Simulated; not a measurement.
Ta (P6_3/mmc, No. 194): the input geometry of a calculation; the starting structure was generated, so it need not be a known form of this composition.

```cif
data_structure
_symmetry_space_group_name_H-M 'P 1'
_symmetry_Int_Tables_number 1
_cell_length_a 2.9540
_cell_length_b 2.9540
_cell_length_c 10.0746
_cell_angle_alpha 90.000
_cell_angle_beta 90.000
_cell_angle_gamma 120.000
_cell_volume 76.14
loop_
_atom_site_label
_atom_site_type_symbol
_atom_site_fract_x
_atom_site_fract_y
_atom_site_fract_z
_atom_site_occupancy
Ta1 Ta 0.00000 0.00000 0.00000 1
Ta2 Ta 0.00000 0.00000 0.50000 1
Ta3 Ta 0.33333 0.66667 0.25000 1
Ta4 Ta 0.66667 0.33333 0.75000 1
```

What will a Z-contrast image along [201] show? Simulation: incoherent imaging, intensity Z^1.8 per atom, probe width 0.61 Å, thin sample. The probe carries 25 % of its weight in a tail 2.5 times as wide. Shot noise was added.

The columns repeat on a centred rectangular net of 2.55 × 5.12 Å (plane group c2mm). The brightest columns hold 2 Ta per repeat; in falling brightness follow 1 Ta (about 50 %). Brightness is counted from the darkest point of the image. The closest visible columns (Ta and Ta) are 0.85 Å apart in projection. Along the beam the structure repeats every 11.68 Å (by the cell; the image doesn't show it).

| column | atoms along the beam per repeat | peak brightness |
| --- | --- | --- |
| Ta | 2 Ta | 100 % |
| Ta | 1 Ta | 50 % |

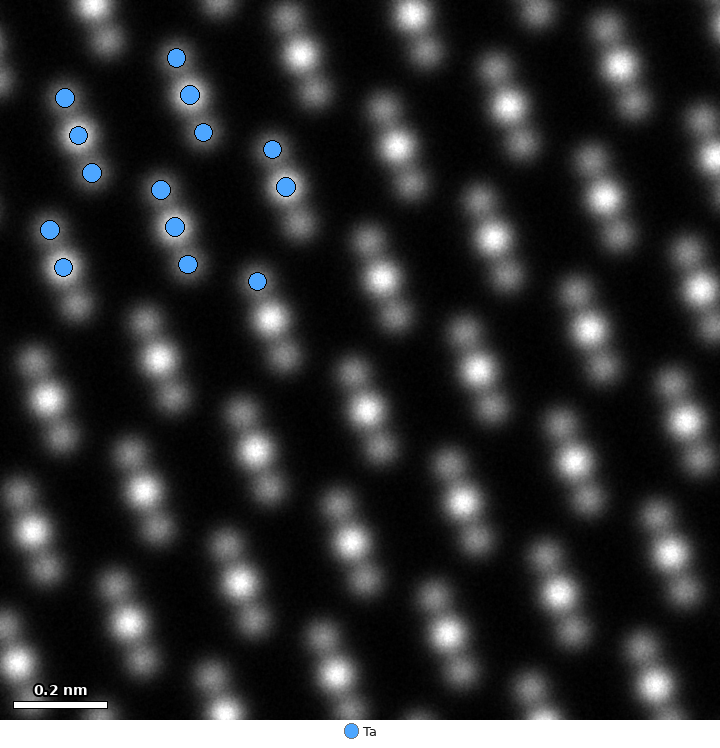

The simulated image, with the columns of the model marked in one corner.

The calculation behind this (4 atoms in its input) took 4 s of wall time on 2 threads (processor not recorded). The program was a development build.
